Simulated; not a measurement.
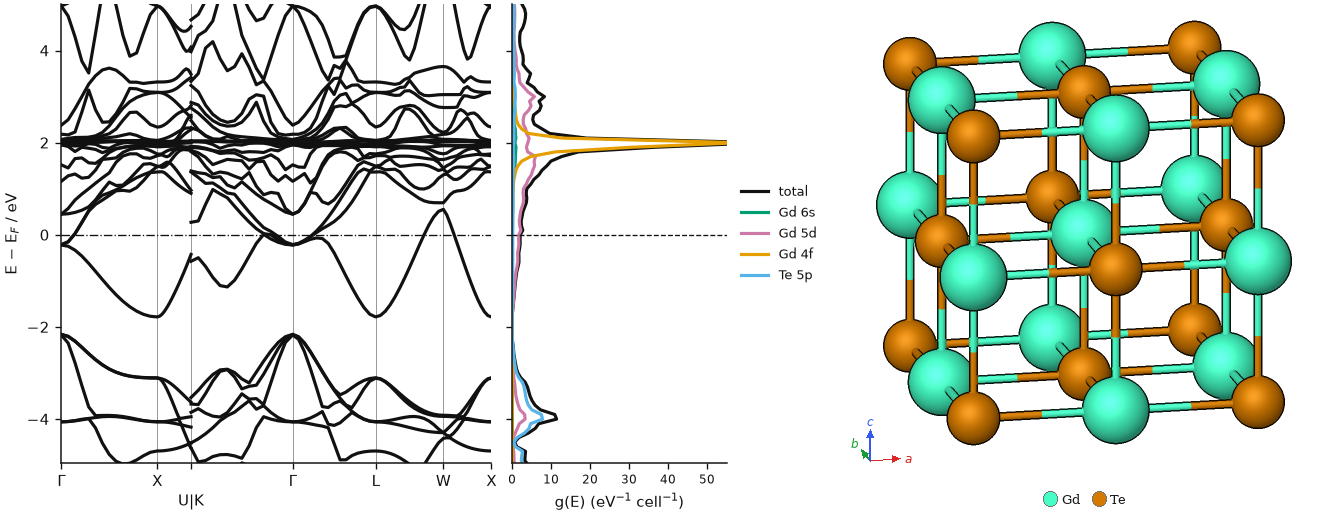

Band structure and density of states of GdTe, space group Fm-3m (No. 225), 4 atoms in the cell, rocksalt type, beside the structure. DFT PBE+U, scalar-relativistic, plane waves, PAW, Ueff = 6 eV on Gd f, spin-polarised, 8×8×4 k mesh, 420 eV cutoff, Gaussian smearing of 0.05 eV. Energies are counted from the Fermi level. The partial curves are projected on Löwdin-orthogonalised atomic shells.

A metal: 3 bands cross the Fermi level along this path. The last band that the electron count would fill rises to 0.55 eV above the Fermi level at W, leaving holes there, and the next band dips to 0.22 eV below it at Γ, holding electrons: an overlap of 0.77 eV. Bands cross the Fermi level on Γ–X, K–Γ, Γ–L, L–W and W–X, and not on X–U. At X the nearest levels lie 1.78 eV below and 1.36 eV above the Fermi level.

The structure was built from a prototype or by substitution, so it need not be a known phase. Spin-orbit coupling is left out, which matters for Gd.

Cost: the run behind this (4 atoms in its input, 2 SCF iterations) took 96 s (wall time) on 2 threads of Arm Neoverse V1, with a peak memory of 1.3 GiB. The host was shared, so the time is rough. The program was a development build.
